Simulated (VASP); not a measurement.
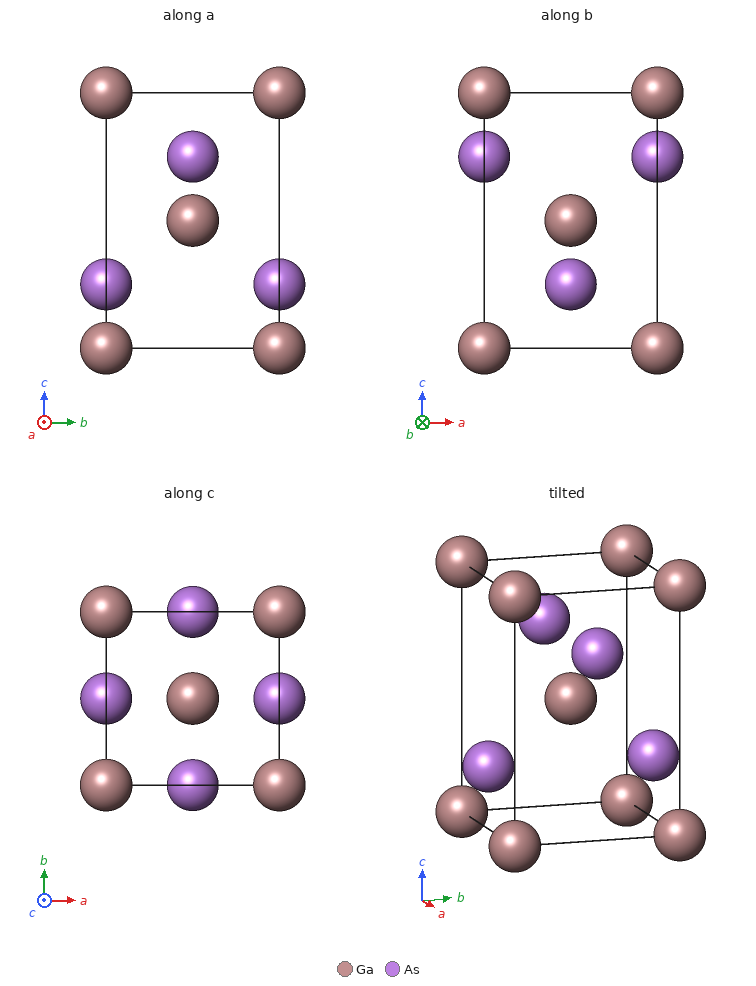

Spheres-only representation of a periodic structure, projected along the a axis, along the b axis, along the c axis and slightly off an axis. One conventional unit cell is outlined, and atoms on its boundary appear in each equivalent place.

Lattice parameters: a = 4.0066 Å, b = 4.0066 Å, c = 5.9070 Å, α = 90.000°, β = 90.000°, γ = 90.000°.

Put the structure into a CIF in P1 with every atom of the cell.

Answer.
```cif
data_structure
_symmetry_space_group_name_H-M 'P 1'
_symmetry_Int_Tables_number 1
_cell_length_a 4.0066
_cell_length_b 4.0066
_cell_length_c 5.9070
_cell_angle_alpha 90.000
_cell_angle_beta 90.000
_cell_angle_gamma 90.000
_cell_volume 94.82
loop_
_atom_site_label
_atom_site_type_symbol
_atom_site_fract_x
_atom_site_fract_y
_atom_site_fract_z
_atom_site_occupancy
Ga1 Ga 0.0000 0.0000 0.0000 1
As1 As 0.5000 0.0000 0.2500 1
Ga2 Ga 0.5000 0.5000 0.5000 1
As2 As 0.0000 0.5000 0.7500 1
```

The initial geometry was a structure type filled with these elements by a generator (whether the compound takes this form wasn't checked). The cell was then strained or its atoms displaced on purpose. A calculation with VASP used it as input.

Time and hardware: the r2SCAN single point behind this (2 atoms in its input) took 2.7 min of wall time on one MPI rank of Intel Xeon Platinum 8488C. Launch command: `mpirun -np 1 vasp_std`. The host was shared with other jobs, which can slow a run.
